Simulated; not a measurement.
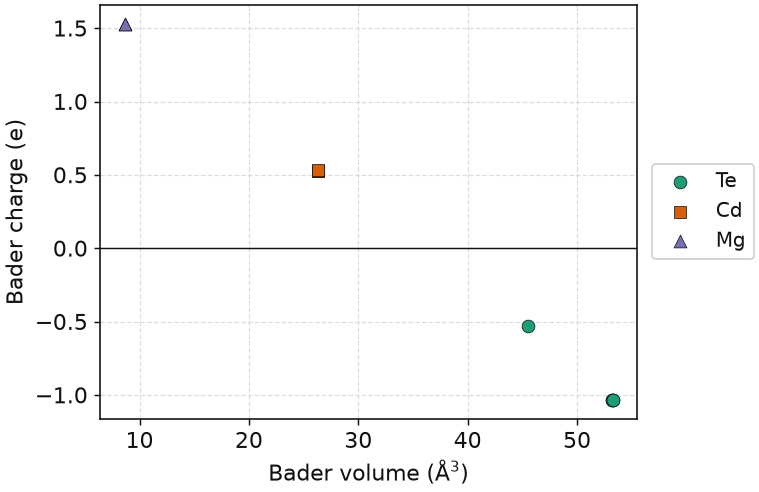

Bader charges of the atoms (positive: electrons lost), against the volumes of their basins.

This input was run:

```
crystal:
  lattice:
    - [-2.327740043, 2.327740043, 16.3882923731]
    - [2.327740043, -2.327740043, 16.3882923731]
    - [2.327740043, 2.327740043, -16.3882923731]
  atoms:
    - { symbol: Mg, position: [0.5995952684, 0.5995952684, 0.0] }
    - { symbol: Mg, position: [0.4004047316, 0.4004047316, 0.0] }
    - { symbol: Cd, position: [0.1992307432, 0.1992307432, 0.0] }
    - { symbol: Cd, position: [0.8007692568, 0.8007692568, 0.0] }
    - { symbol: Cd, position: [0.0, 0.0, 0.0] }
    - { symbol: Te, position: [0.25, 0.75, 0.5] }
    - { symbol: Te, position: [0.8517763135, 0.3517763135, 0.5] }
    - { symbol: Te, position: [0.4490089178, 0.9490089178, 0.5] }
    - { symbol: Te, position: [0.0509910822, 0.5509910822, 0.5] }
    - { symbol: Te, position: [0.6482236865, 0.1482236865, 0.5] }
basis:
  ecutwfc: 420
kpoints:
  mp_grid: { grid: [8, 8, 8] }
  band_path:
    path:
      - [[0.0, 0.0, 0.0], [0.0, 0.0, 0.5], [0.25, 0.25, 0.25], [0.0, 0.5, 0.0], [0.0, 0.0, 0.0], [0.5, 0.5, -0.5], [0.25504361, 0.74495639, -0.25504361]]
      - [[-0.25504361, 0.25504361, 0.25504361], [0.0, 0.0, 0.0]]
      - [[0.0, 0.0, 0.5], [-0.01008722, 0.01008722, 0.5]]
      - [[0.5, 0.5, -0.01008722], [0.5, 0.5, -0.5]]
    npoints: 14
hamiltonian:
  xc: pbe
scf:
  occupations: { method: gaussian, width: 0.02 }
  n_extra_bands: 25
output:
  forces: true
  stress: true
  eigenvalues: true
  populations: true
  dos: { projected: true, de: 0.02, nscf_kmesh: { grid: [12, 12, 12] } }
  bader: true
  write_density: true
  write_potential: true
  elf: true
  volumetric_format: npy
```

Launched with:
```bash
dft run input.yaml --threads 4 --pin off --max-ram 8192MiB --backend cpu --events-out ev --progress --plain --runs-dir out
```

What are the charges by element?

Answer. The Bader charges are Mg +1.53 e, Cd +0.53 e and Te from −1.03 to −0.53 e. Summed over the cell, Mg gives up most (3.1 e) and Te takes most (4.7 e).

Which atoms take the most room?

Answer. Te has the largest basins, 51.7 Å³ on average, and Mg the smallest, 8.7 Å³.

Are all Te atoms alike?

Answer. The charges of the Te atoms differ by up to 0.51 e, so they sit on unlike sites.

The structure is an invented one, so it need not be a known or stable phase.

The PBE single point behind this (10 atoms in its input) took 7 min (wall time) on 4 threads of Arm Neoverse V1, with a peak memory of 3.8 GiB. The host was shared, and the program was a development build.
